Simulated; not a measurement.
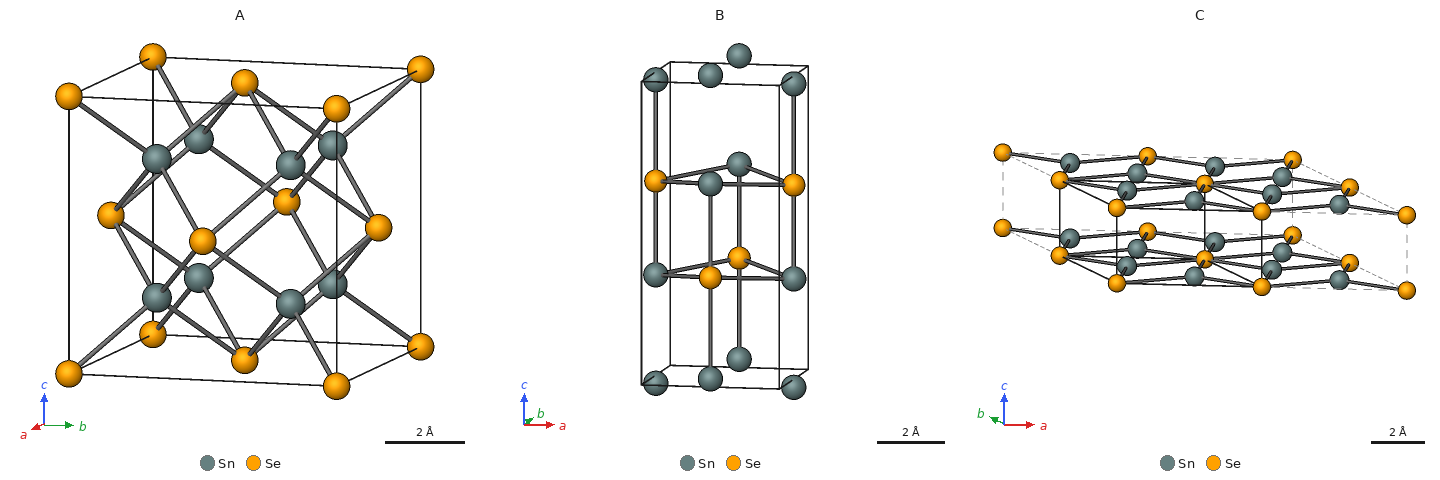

Three structures of Sn2Se, each relaxed to rest (conventional cells in solid outline, small ones repeated, each panel with its own scale). Method: DFT PBE, scalar-relativistic, plane waves, PAW, without spin polarisation.

### Name the structure in each panel.

A: antifluorite, Fm-3m; B: 6 atoms a cell on a primitive tetragonal lattice, P4/nmm; C: 3 atoms a cell on a primitive hexagonal lattice, P6/mmm.

### Rank them by energy, lowest first.

B, then C (+244 meV/atom) and A (+406 meV/atom), energies at zero smearing.

### Collect the results in a table.

| panel | structure | E − E(lowest) (meV/atom) | volume (Å³/atom) | gap (eV) |
| --- | --- | --- | --- | --- |
| B | P4/nmm | 0 | 28.1 | metal |
| C | P6/mmm | 244 | 26.8 | metal |
| A | Fm-3m | 406 | 30.8 | metal |

Some of these may be structure types tried for this composition rather than known phases, and the most stable form need not be among them. Gaps are taken on the k-mesh, the band path or extra points of each run.

Wall time of the runs: PBE cell relaxation (2 runs, 3 atoms), 18 to 73 s each; PBE single point (6 atoms), 80 s. They ran on one thread of Intel Xeon 6975P-C (Granite Rapids). Each time covers all that its run computed. The hosts were shared, and the program was a development build.
